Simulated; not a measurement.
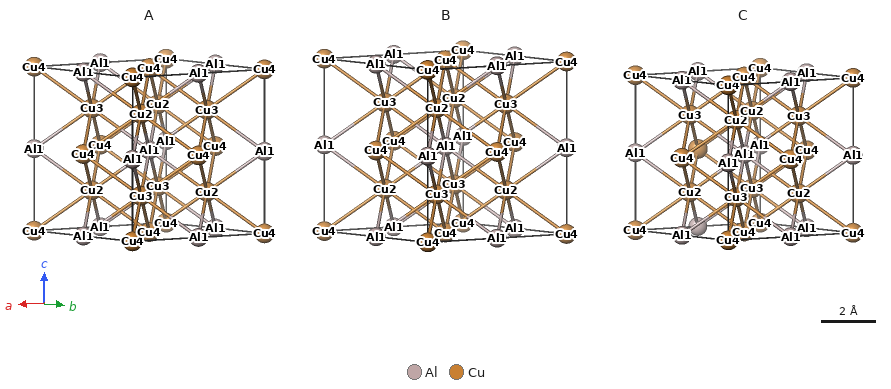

3 geometries from one relaxation of solid AlCu$_{3}$ (a generated structure, set up in Fm-3m) (coarse preliminary run), in shuffled order. The picture is a ball-and-stick view of the conventional cell (4 times the calculation's cell), seen from a free direction. Lengths and directions refer to the drawn axes.

Level of theory: DFT PBE, scalar-relativistic, plane waves, PAW. Settings: plane-wave cutoff 420 eV; k-point mesh 4 × 4 × 4; occupations gaussian; smearing width 0.1 eV; no spin polarisation; cell and atoms relaxed; force threshold 0.04 eV/Å; at most 70 steps.

Put them in the order of the run, from the start to the converged end.

B, A, C. They are steps 0, 1, 5, at +1.599 eV per cell of the calculation, +0.514 eV per cell of the calculation relative to the last. After 4 accepted moves (5 points after the start) the energy has fallen by 1.599 eV per cell of the calculation. All forces vanish by symmetry, so only the cell relaxes. Pressure: −19.72 GPa at the start and −0.02 GPa at the end. At 1 point the geometry stayed and the basis and grid were re-selected for the new cell (energy shift of 9.2 meV per cell of the calculation at most each time). No atom moves by more than 0.005 Å relative to the cell. Cell: a = b = c 6.518 → 5.858 Å (−10.1 %). Volume −27.4 %. Among the contacts that change: Al1–Cu2 2.823 → 2.537 Å, Cu2–Cu4 2.823 → 2.537 Å. The space group stays Fm-3m (No. 225).

Run time: the PBE cell relaxation behind this (4 atoms in its input) needed 18 s (wall time) on one thread of Intel Xeon at 2.5 GHz (Skylake/Cascade Lake), with a peak memory of 0.35 GiB. The command was `dft run input.yaml --threads 1 --pin off --max-ram 2560MiB --backend cpu --events-out ev --progress --plain --runs-dir out`. The host was shared, and the program was a development build.
